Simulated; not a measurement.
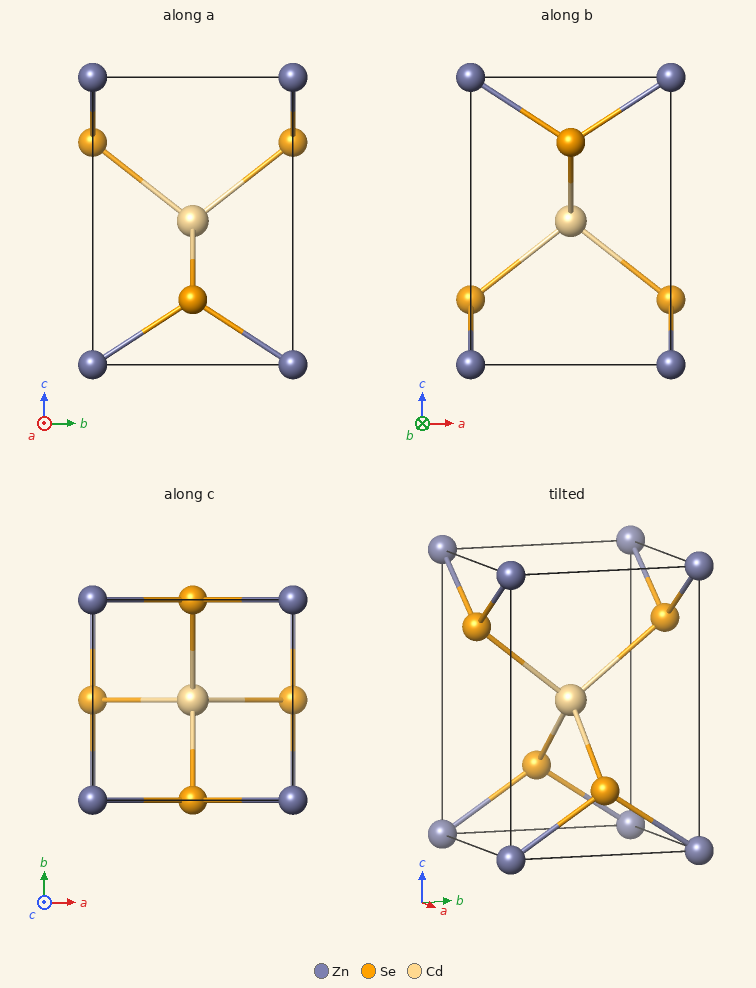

Ball-and-stick representation of a periodic structure, projected along the a axis, along the b axis, along the c axis and slightly off an axis. One conventional unit cell is framed, with atoms on its boundary repeated.

Lattice parameters: a = 4.1506 Å, b = 4.1506 Å, c = 5.9548 Å, α = 90.000°, β = 90.000°, γ = 90.000°.

Reconstruct the structure as a CIF with its space group and independent sites, with free fractional coordinates to two decimals.

Answer.
```cif
data_structure
_symmetry_space_group_name_H-M 'P -4 m 2'
_symmetry_Int_Tables_number 115
_cell_length_a 4.1506
_cell_length_b 4.1506
_cell_length_c 5.9548
_cell_angle_alpha 90.000
_cell_angle_beta 90.000
_cell_angle_gamma 90.000
_cell_volume 102.59
loop_
_atom_site_label
_atom_site_type_symbol
_atom_site_symmetry_multiplicity
_atom_site_Wyckoff_symbol
_atom_site_fract_x
_atom_site_fract_y
_atom_site_fract_z
_atom_site_occupancy
Zn1 Zn 1 a 0.00 0.00 0.00 1
Se1 Se 2 g 0.00 0.50 0.23 1
Cd1 Cd 1 c 0.50 0.50 0.50 1
```

The structure comes from a structure type filled with these elements by a generator (whether the compound takes this form wasn't checked). Earlier steps of the study may have refined or changed the cell and positions. An electronic-structure calculation with the program was run on it.

The run behind this (4 atoms in its input) needed 79 s (wall time) on 2 threads (processor not recorded). Command: `dft run input.yaml --threads 2 --pin off --max-ram 2211MiB --backend cpu --events-out ev --progress --plain --runs-dir out`. The program was a development build.
